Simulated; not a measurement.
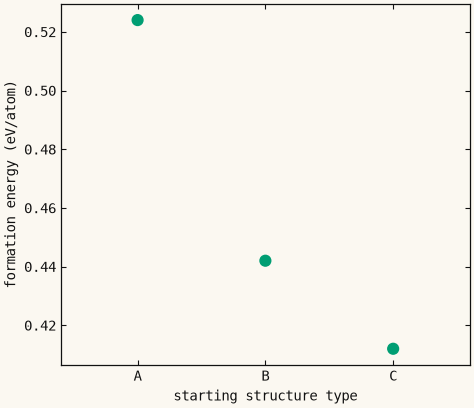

The figure shows the formation energy of each starting structure type for PW₃. The labels are replaced by letters. In alphabetical order the cases are: AlF3 type; BiF3 (D0_3); K3N type.

Computed with an electronic-structure code: a formula put on the sites of a structure type, uncorrected energy per atom over the elements' standard states (H N O F Cl as gases), plane-wave PAW DFT, cell and atoms relaxed at 0 K and 0 GPa, spin start parallel or as listed, metals to 4 meV/atom. Level: PBE, no spin polarisation.

- wave cutoff: 420 eV

The names give the starting types; a cell can relax into another structure.

Q: Which letter stands for which starting structure type?

A: A: K3N type (0.524 eV/atom); B: AlF3 type (0.442 eV/atom); C: BiF3 (D0_3) (0.412 eV/atom).

Time and hardware: 3 timed runs behind this (PBE cell relaxation; inputs of 4 to 8 atoms) took 14 to 83 s of wall time each, on one thread (processor not recorded). The program was a development build.
